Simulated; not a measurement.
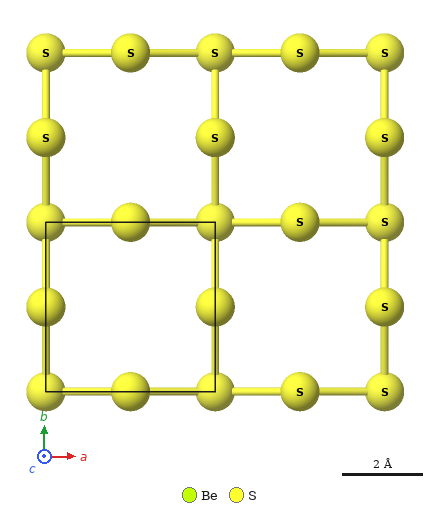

This is the input geometry for a relaxation of solid BeS (a generated structure, set up in P4mm). Style: ball-and-stick. Shown: the cell of the calculation, repeated 2 × 2 × 1 with one cell outlined, along the c axis.

Method: DFT PBE, scalar-relativistic, plane waves, PAW.

Input
```yaml
crystal:
  lattice:
    - [4.2643150567, 0.0, 0.0]
    - [0.0, 4.2643150567, 0.0]
    - [0.0, 0.0, 5.7826543142]
  atoms:
    - { symbol: Be, position: [0.0, 0.0, 0.1794258694] }
    - { symbol: Be, position: [0.5, 0.0, 0.0321861189] }
    - { symbol: Be, position: [0.0, 0.5, 0.0321861189] }
    - { symbol: S, position: [0.0, 0.0, 0.5437369479] }
    - { symbol: S, position: [0.5, 0.0, 0.6809495324] }
    - { symbol: S, position: [0.0, 0.5, 0.6809495324] }
basis:
  ecutwfc: 420
kpoints:
  mp_grid: { grid: [10, 10, 8] }
hamiltonian:
  xc: pbe
scf:
  occupations: { method: gaussian, width: 0.1 }
output:
  forces: true
  stress: true
  eigenvalues: true
relax:
  adjacent_minimum: "off"
  f_tol: 0.01
  max_steps: 80
  cell: { stress_tol: 0.05 }
```

Launched with:
```bash
dft run input.yaml --threads 1 --pin off --max-ram 2560MiB --backend cpu --events-out ev --progress --plain --runs-dir out
```

Predict the outcome.

Answer. Over 7 accepted moves (11 points after the start) the energy falls by 0.108 eV per cell of the calculation. The largest force component goes from 0.73 to 0.0019 eV/Å. The pressure goes from 0.41 to 0.00 GPa. The line search rejected the trial steps at points 5, 7, 9 of the run, counted from 0. The SCF was repeated once at an unchanged geometry on a basis and grid sized afresh for the cell, which shifted the energy by 0.4 meV per cell of the calculation at most. The atom that moves furthest relative to the cell is S4 (0.13 Å along +c). By element the largest moves are S 0.13 Å, Be 0.07 Å. The drawn cell changes as follows: a = b 4.264 → 4.358 Å (+2.2 %), c 5.783 → 5.708 Å (−1.3 %); the volume changes by +3.1 %. Near-neighbour distances that change, for instance: Be1–S4 2.107 → 2.136 Å, S4–S5 2.275 → 2.258 Å, Be2–S5 2.031 → 2.025 Å. Bond angles that change, for instance: S5–S4–S5 139.2° → 149.6°, Be1–S4–S5 110.4° → 105.2°, S5–S4–S6 83.0° → 86.1°. The space group stays P4mm (No. 99).

History of the run:

```json
{"step": "0", "E − E(0), meV/atom": "0.00", "largest force component, eV/Å": "0.7324", "pressure, GPa": "0.41", "volume, Å³/atom": "17.526", "note": ""}
{"step": "1", "E − E(0), meV/atom": "-13.79", "largest force component, eV/Å": "0.5463", "pressure, GPa": "-0.07", "volume, Å³/atom": "17.854", "note": ""}
{"step": "2", "E − E(0), meV/atom": "-16.68", "largest force component, eV/Å": "0.2273", "pressure, GPa": "-0.38", "volume, Å³/atom": "18.424", "note": ""}
{"step": "3", "E − E(0), meV/atom": "-17.75", "largest force component, eV/Å": "0.0250", "pressure, GPa": "-0.07", "volume, Å³/atom": "18.223", "note": ""}
{"step": "4", "E − E(0), meV/atom": "-17.81", "largest force component, eV/Å": "0.0114", "pressure, GPa": "-0.04", "volume, Å³/atom": "18.218", "note": ""}
{"step": "5", "E − E(0), meV/atom": "-17.80", "largest force component, eV/Å": "0.0522", "pressure, GPa": "0.07", "volume, Å³/atom": "18.189", "note": "rejected"}
{"step": "6", "E − E(0), meV/atom": "-17.84", "largest force component, eV/Å": "0.0099", "pressure, GPa": "-0.02", "volume, Å³/atom": "18.202", "note": ""}
{"step": "7", "E − E(0), meV/atom": "-17.82", "largest force component, eV/Å": "0.0621", "pressure, GPa": "0.12", "volume, Å³/atom": "18.037", "note": "rejected"}
{"step": "8", "E − E(0), meV/atom": "-17.95", "largest force component, eV/Å": "0.0108", "pressure, GPa": "0.00", "volume, Å³/atom": "18.106", "note": ""}
{"step": "9", "E − E(0), meV/atom": "-17.81", "largest force component, eV/Å": "0.0971", "pressure, GPa": "-0.26", "volume, Å³/atom": "18.114", "note": "rejected"}
{"step": "10", "E − E(0), meV/atom": "-17.97", "largest force component, eV/Å": "0.0018", "pressure, GPa": "0.00", "volume, Å³/atom": "18.070", "note": ""}
{"step": "11", "E − E(0), meV/atom": "-18.03", "largest force component, eV/Å": "0.0019", "pressure, GPa": "0.00", "volume, Å³/atom": "18.070", "note": "same geometry, new basis"}
```

Final geometry:

```
CELL_PARAMETERS angstrom
4.35839 0.00000 0.00000
0.00000 4.35839 0.00000
0.00000 0.00000 5.70764
ATOMIC_POSITIONS crystal
Be 0.00000 0.00000 0.19236
Be 0.50000 0.00000 0.02500
Be 0.00000 0.50000 0.02500
S 0.00000 0.00000 0.56653
S 0.50000 0.00000 0.67027
S 0.00000 0.50000 0.67027
```

The end point in the same view:

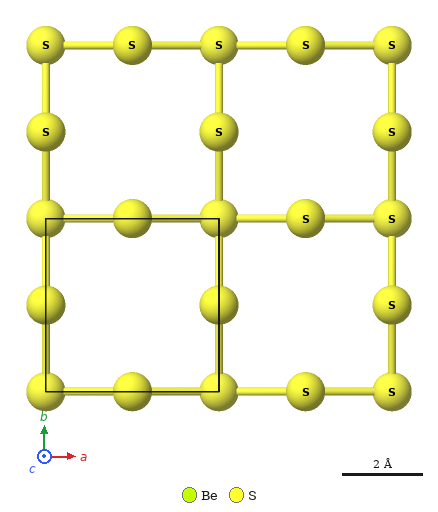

Timing: the PBE cell relaxation behind this (6 atoms in its input) took 2.9 min on one thread of Intel Xeon Platinum 8488C (Sapphire Rapids), with a peak memory of 0.51 GiB. The host was shared, so the time is rough. The program was a development build.
